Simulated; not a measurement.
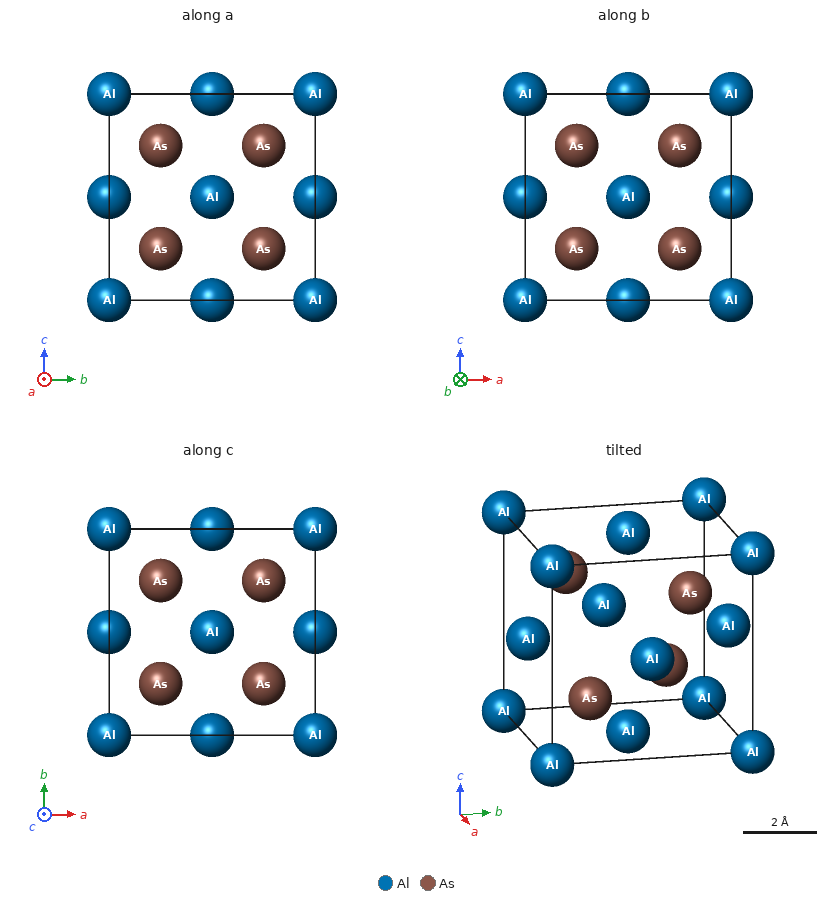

The figure gives a spheres-only picture of the atoms, viewed along the a axis, along the b axis, along the c axis and slightly off an axis. Atoms at the boundary of the conventional unit cell (the box) are drawn once for each face, edge or corner they touch.

Lattice parameters: a = 5.6778 Å, b = 5.6778 Å, c = 5.6778 Å, α = 90.000°, β = 90.000°, γ = 90.000°.

### From the views, write a CIF with its space group and independent sites.

```cif
data_structure
_symmetry_space_group_name_H-M 'F -4 3 m'
_symmetry_Int_Tables_number 216
_cell_length_a 5.6778
_cell_length_b 5.6778
_cell_length_c 5.6778
_cell_angle_alpha 90.000
_cell_angle_beta 90.000
_cell_angle_gamma 90.000
_cell_volume 183.04
loop_
_atom_site_label
_atom_site_type_symbol
_atom_site_symmetry_multiplicity
_atom_site_Wyckoff_symbol
_atom_site_fract_x
_atom_site_fract_y
_atom_site_fract_z
_atom_site_occupancy
Al1 Al 4 a 0.0000 0.0000 0.0000 1
As1 As 4 d 0.2500 0.2500 0.7500 1
```

The structure was taken from a structure type filled with these elements by a generator (whether the compound takes this form wasn't checked). Earlier steps of the study may have refined or changed the cell and positions. The program was used for an electronic-structure calculation on it.

The PBE single point behind this (2 atoms in its input) took 0.81 s of wall time on 4 threads of Arm Neoverse N1. Launch command: `dft run input.yaml --threads 4 --pin off --max-ram 3686MiB --backend cpu --events-out ev --progress --plain --runs-dir out`. The host was shared, so the time is rough. The program was a development build.
